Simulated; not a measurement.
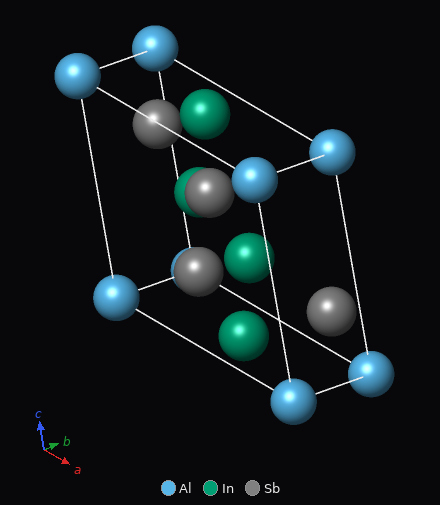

Shown here is a spheres-only view of the crystal, taken slightly off an axis. The cell (the run's own, in a reduced setting) is drawn as a box.

```yaml
crystal:
  lattice:
    - [6.52681, 0.00000, 0.00000]
    - [0.00000, 6.52681, 0.00000]
    - [-3.26340, -3.26340, 6.52520]
  atoms:
    - { symbol: Al, position: [0.00000, 0.00000, 0.00000] }
    - { symbol: In, position: [0.25000, 0.75000, 0.50000] }
    - { symbol: In, position: [0.50000, 0.50000, 0.00000] }
    - { symbol: In, position: [0.75000, 0.25000, 0.50000] }
    - { symbol: Sb, position: [0.35960, 0.35960, 0.24122] }
    - { symbol: Sb, position: [0.64040, 0.11837, 0.75878] }
    - { symbol: Sb, position: [0.88163, 0.88163, 0.24122] }
    - { symbol: Sb, position: [0.11837, 0.64040, 0.75878] }
```

The numbers come from an electronic-structure code, DFT PBE, scalar-relativistic, plane waves, PAW, using plane waves up to 420 eV, k-points about 0.17 Å⁻¹ apart, Gaussian smearing of 0.1 eV, no spin polarisation.

List the Bader charges.

Answer. Al +1.59 e; In +0.46 e; Sb -0.74 e.

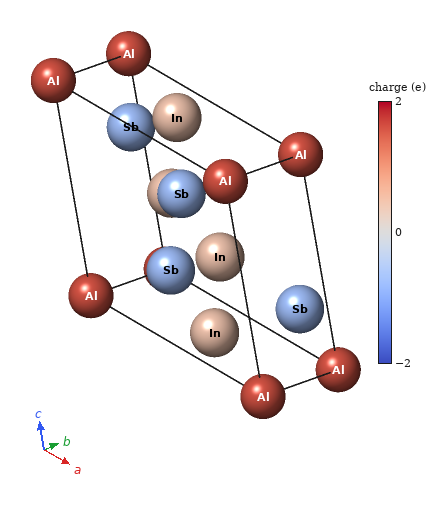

The atoms coloured by those charges.

The cell started as a structure type filled with these elements by a generator (whether the compound takes this form wasn't checked). Earlier steps of the study may have refined or changed the cell and positions. It was run through an electronic-structure code as a DFT input.

Cost: the PBE single point behind this (8 atoms in its input) took 4.5 min (wall time) on one thread of Intel Xeon 6975P-C (Granite Rapids), with a peak memory of 1.7 GiB. Launch command: `dft run input.yaml --threads 1 --pin off --max-ram 2560MiB --backend cpu --events-out ev --progress --plain --runs-dir out`. The host was shared with other jobs. The program was a development build.
